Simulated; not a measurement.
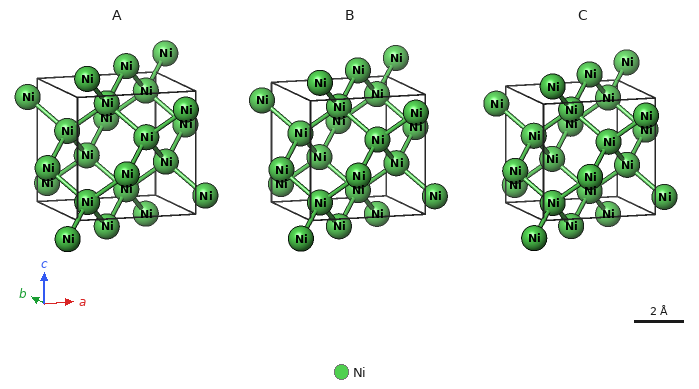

3 geometries from one relaxation of crystalline Ni (a generated structure, set up in Fd-3m), in shuffled order. A ball-and-stick model of the conventional cell (4 times the calculation's cell), seen slightly off an axis. Lengths and directions refer to the drawn axes.

Phase: diamond.

All numbers below come from DFT, BLYP, plane waves (420 eV) with PAW, scalar-relativistic. (plane-wave cutoff 420 eV; k-point mesh 11 × 11 × 11; occupations fermi dirac; smearing width 0.1 eV; no spin polarisation; cell and atoms relaxed; force threshold 0.01 eV/Å; at most 60 steps)

**Order the frames from highest to lowest energy.**

C, B, A. They are steps 0, 1, 6, at +137 meV per atom, +33.0 meV per atom relative to the last. After 4 accepted moves (6 points after the start) the energy has fallen by 137 meV per atom. All forces vanish by symmetry, so only the cell relaxes. The pressure goes from 19.23 to 0.05 GPa. The SCF was repeated twice at an unchanged geometry on a basis and grid sized afresh for the cell, which shifted the energy by 3.0 meV per atom at most. No atom moves by more than 0.005 Å relative to the cell. The volume changes by +18.1 %, with a = b = c 4.907 → 5.186 Å (+5.7 %). Near-neighbour distances that change, for instance: Ni–Ni 2.125 → 2.246 Å. The space group stays Fd-3m (No. 227). Cost: 14 s on 2 threads of AMD EPYC 7R43 64-Core Processor (Zen 3), on a shared host, peak memory 0.38 GiB.
